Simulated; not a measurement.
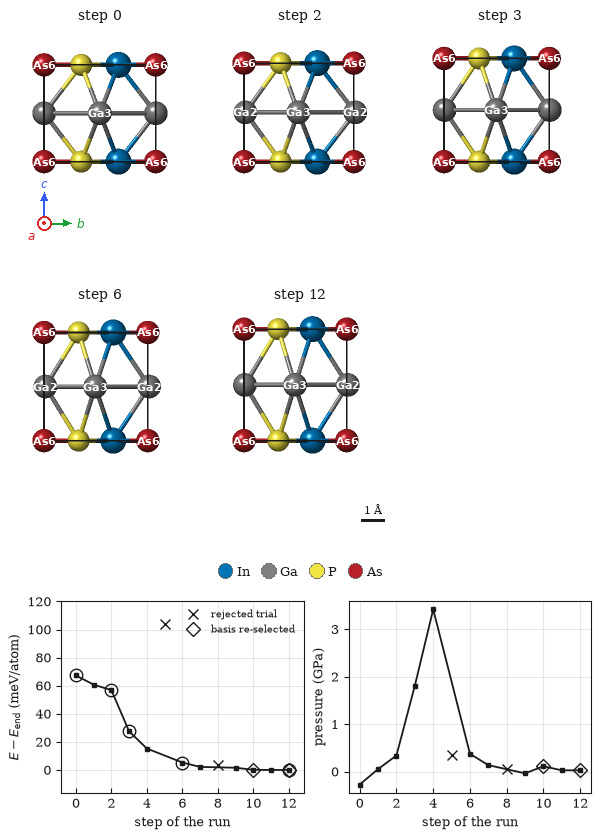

Frames of a relaxation of a crystal of InGa$_{3}$AsP (a generated structure, set up in P-6m2) (coarse preliminary run), marked on the history of the run. Style: ball-and-stick. Shown: the cell of the calculation, along the a axis.

Computed with DFT PBE, scalar-relativistic, plane waves, PAW. Set-up: plane-wave cutoff 420 eV; k-point mesh 3 × 3 × 4; occupations gaussian; smearing width 0.1 eV; no spin polarisation; cell and atoms relaxed; force threshold 0.04 eV/Å; at most 70 steps.

What happens along the run?

Answer. The energy falls by 67.3 meV per atom in 8 accepted moves (12 points after the start). The largest force component goes from 0.49 to 0.0017 eV/Å. Pressure: −0.27 GPa at the start and 0.03 GPa at the end. The line search rejected the trial steps at points 5, 8 of the run, counted from 0. At 2 points the geometry stayed and the basis and grid were re-selected for the new cell (energy shift of 1.4 meV per atom at most each time). The largest moves relative to the cell, 0.035 Å, are those of Ga atoms. In and As and P stay in place. The drawn cell changes as follows: a = b 5.850 → 5.382 Å (−8.0 %), c 4.388 → 5.055 Å (+15.2 %); the volume changes by −2.5 %. Among the contacts that change: Ga–Ga 2.916 → 2.621 Å, As–In 3.377 → 3.107 Å, In–P 3.377 → 3.107 Å, Ga–In 2.772 → 2.988 Å. Bond angles that change, for instance: In–Ga–In 104.7° → 115.5°, Ga–In–Ga 104.7° → 115.5°, Ga–In–Ga 63.9° → 55.0°. The space group stays P-6m2 (No. 187). Cost: 2.5 min on 1 thread of Intel(R) Xeon(R) Processor @ 2.50GHz (Skylake/Cascade Lake), with other jobs on the host, peak memory 0.43 GiB. Energy changes below include the shifts from bases selected anew. From step 0 to 2: Ga atoms move most (0.06 Å), volume −1.6 %, energy −10.4 meV per atom. From step 2 to 3: Ga atoms move most (0.03 Å), volume −4.0 %, energy −29.4 meV per atom. From step 3 to 6: Ga atoms move most (0.04 Å), volume +2.1 %, energy −22.2 meV per atom. From step 6 to 12: Ga atoms move most (0.02 Å), volume +1.0 %, energy −5.3 meV per atom.

| step | E − E(0), meV/atom | largest force component, eV/Å | pressure, GPa | volume, Å³/atom | note |
| --- | --- | --- | --- | --- | --- |
| 0 | 0.00 | 0.4868 | -0.27 | 21.671 |  |
| 1 | -6.53 | 0.2269 | 0.05 | 21.488 |  |
| 2 | -10.44 | 0.0493 | 0.34 | 21.329 |  |
| 3 | -39.80 | 0.5561 | 1.81 | 20.484 |  |
| 4 | -52.02 | 0.2020 | 3.42 | 19.800 |  |
| 5 | 36.70 | 2.5608 | 0.36 | 21.962 | rejected |
| 6 | -61.98 | 0.1151 | 0.37 | 20.917 |  |
| 7 | -65.10 | 0.0211 | 0.14 | 21.018 |  |
| 8 | -63.58 | 0.0474 | 0.06 | 21.077 | rejected |
| 9 | -65.71 | 0.0021 | -0.04 | 21.085 |  |
| 10 | -67.14 | 0.0017 | 0.11 | 21.085 | same geometry, new basis |
| 11 | -67.27 | 0.0017 | 0.03 | 21.132 |  |
| 12 | -67.29 | 0.0017 | 0.03 | 21.132 | same geometry, new basis |
